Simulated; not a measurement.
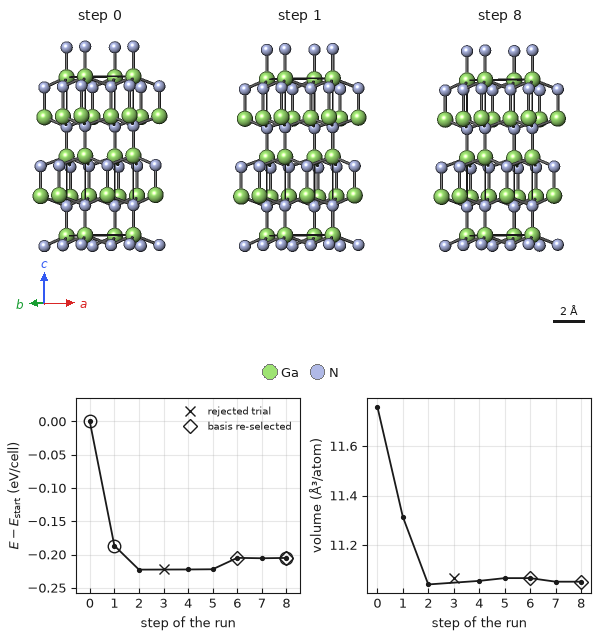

Frames of a relaxation of solid GaN (built on the 4H polytype type), marked on the history of the run. Style: ball-and-stick. Shown: the cell of the calculation, from a free direction.

Computed with an electronic-structure code, DFT, LDA, plane waves, PAW. Set-up: plane-wave cutoff 420 eV; k-point mesh 12 × 12 × 2; occupations fermi dirac; smearing width 0.02 eV; no spin polarisation; cell and atoms relaxed; force threshold 0.005 eV/Å.

### Describe the path.

After 5 accepted moves (8 points after the start) the energy has fallen by 0.205 eV per cell of the calculation. Largest force component: 0.0037 eV/Å at the start, under 0.0001 eV/Å at the end. The pressure goes from −10.97 to −0.01 GPa. The line search rejected the trial step at point 3 of the run, counted from 0. At 2 points the geometry stayed and the basis and grid were re-selected for the new cell (energy shift of 17.1 meV per cell of the calculation at most each time). The atoms keep their places relative to the cell (all moves are under 0.005 Å). Cell: a = b 3.217 → 3.151 Å (−2.1 %), c 10.495 → 10.283 Å (−2.0 %). Volume −6.0 %. Among the contacts that change: Ga–N 1.969 → 1.929 Å. The space group stays P6_3mc (No. 186). Energy changes below include the shifts from bases selected anew. From step 0 to 1: volume −3.8 %, energy −0.187 eV per cell of the calculation. From step 1 to 8: volume −2.3 %, energy −18.4 meV per cell of the calculation.

```tsv
step	E − E(0), meV/atom	largest force component, eV/Å	pressure, GPa	volume, Å³/atom	note
0	0.00	0.0037	-10.97	11.759	
1	-23.32	0.0055	-4.34	11.314	
2	-27.82	0.0029	0.48	11.041	
3	-27.68	0.0655	0.01	11.066	rejected
4	-27.80	0.0007	0.21	11.055	
5	-27.76	0.0002	0.00	11.066	
6	-25.62	0.0003	-0.27	11.066	same geometry, new basis
7	-25.69	0.0000	0.00	11.052	
8	-25.63	0.0001	-0.01	11.052	same geometry, new basis
```

The LDA relaxation behind this (8 atoms in its input) took 11 s (wall time) on 8 threads of Intel Xeon Platinum 8488C (Sapphire Rapids). The command was `dft run input.yaml --threads 8 --pin off --max-ram 12902MiB --backend cpu --events-out ev --progress --plain --runs-dir out`. The host was shared with other jobs. The program was a development build.
